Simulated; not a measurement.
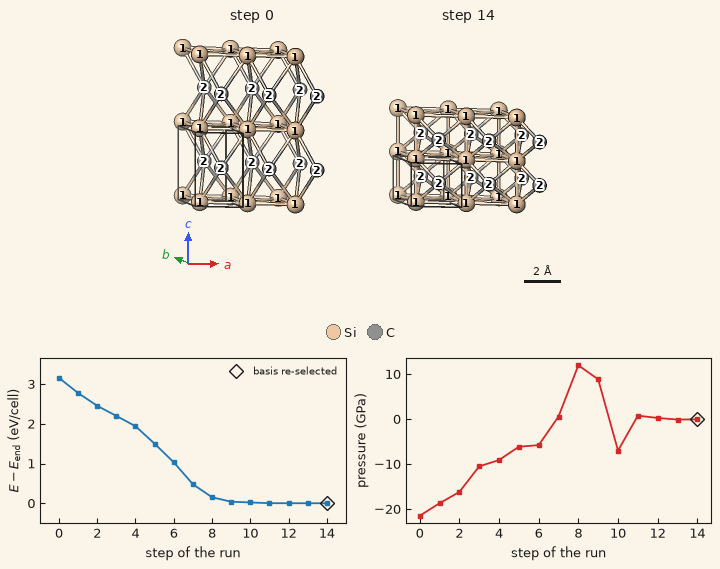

First and last geometry of a relaxation of a crystal of SiC (a generated structure, set up in P-6m2) (coarse preliminary run), with the history of the run. A ball-and-stick model of the cell of the calculation, repeated 3 × 2 × 2 with one cell outlined, seen slightly off an axis.

Computed with DFT PBE, scalar-relativistic, plane waves, PAW. (plane-wave cutoff 420 eV; k-point mesh 6 × 6 × 4; occupations gaussian; smearing width 0.1 eV; no spin polarisation; cell and atoms relaxed; force threshold 0.04 eV/Å; at most 70 steps)

**Read the history and describe the run.**

It converged. No atom moves by more than 0.005 Å relative to the cell. The volume changes by −34.8 %, with a = b 2.759 → 2.906 Å (+5.3 %), c 4.249 → 2.497 Å (−41.2 %). Near-neighbour distances that change, for instance: Si1–Si1 4.249 → 2.497 Å, Si1–C2 2.655 → 2.091 Å, Si1–Si1 (another image) 2.759 → 2.906 Å. The space group stays P-6m2 (No. 187). Over 13 accepted moves (14 points after the start) the energy falls by 3.157 eV per cell of the calculation. All forces vanish by symmetry, so only the cell relaxes. The pressure goes from −21.50 to −0.06 GPa. At 1 point the geometry stayed and the basis and grid were re-selected for the new cell (energy shift of 0.9 meV per cell of the calculation at most each time). Cost: 14 s on 1 thread of Intel(R) Xeon(R) Processor @ 2.70GHz (shared host), peak memory 0.3 GiB.

Limits of the set-up: the k-point mesh may be coarse for a cell with partly filled bands.
